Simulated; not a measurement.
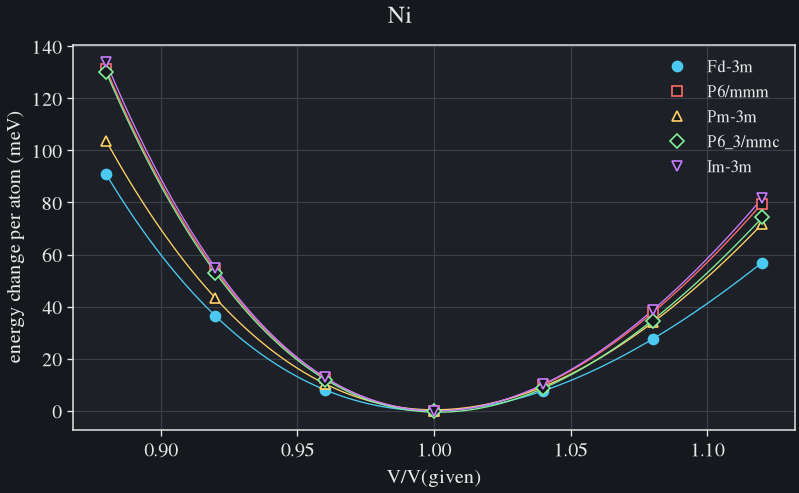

How it was computed, with an electronic-structure code: plane-wave DFT, scalar-relativistic PAW made under PBE with cores redone for the functional, no dispersion; the given relaxed cell is scaled uniformly, energy at zero smearing counts from the unscaled cell, pressure at the given Fermi-Dirac smearing is positive in compression. Level: r2SCAN, spin-polarised.

wave cutoff 500 eV; smearing width 0.05 eV.

Figure. Energy change per atom against V/V(given), with one curve for each structure, for Ni. Each energy curve has its own zero, so the curves don't rank the structures.

Settings that differ: Fd-3m: k mesh 12×12×12; P6/mmm: k mesh 10×10×15; Pm-3m: k mesh 15×15×15; P6_3/mmc: k mesh 16×16×5; Im-3m: k mesh 18×18×18; V(given) differs: Fd-3m 15.87 Å³/atom, P6/mmm 10.71 Å³/atom, Pm-3m 12.25 Å³/atom, P6_3/mmc 10.55 Å³/atom, Im-3m 10.57 Å³/atom.

The fitted equilibrium volumes, smallest first, are P6_3/mmc 10.57, Im-3m 10.58, P6/mmm 10.72, Pm-3m 12.25, Fd-3m 15.85 Å³/atom. The fitted bulk moduli, smallest first, are Fd-3m 99, Pm-3m 154, P6_3/mmc 205, P6/mmm 209, Im-3m 217 GPa.

Note: search for a lower magnetic state is off.

Timing: 35 timed runs behind this (r2SCAN equation of state) took 14 s to 9.9 min of wall time each (median 44 s), on one thread of Intel Xeon Platinum 8259CL (Skylake/Cascade Lake). The hosts were shared, so the times are rough. The program was a development build.
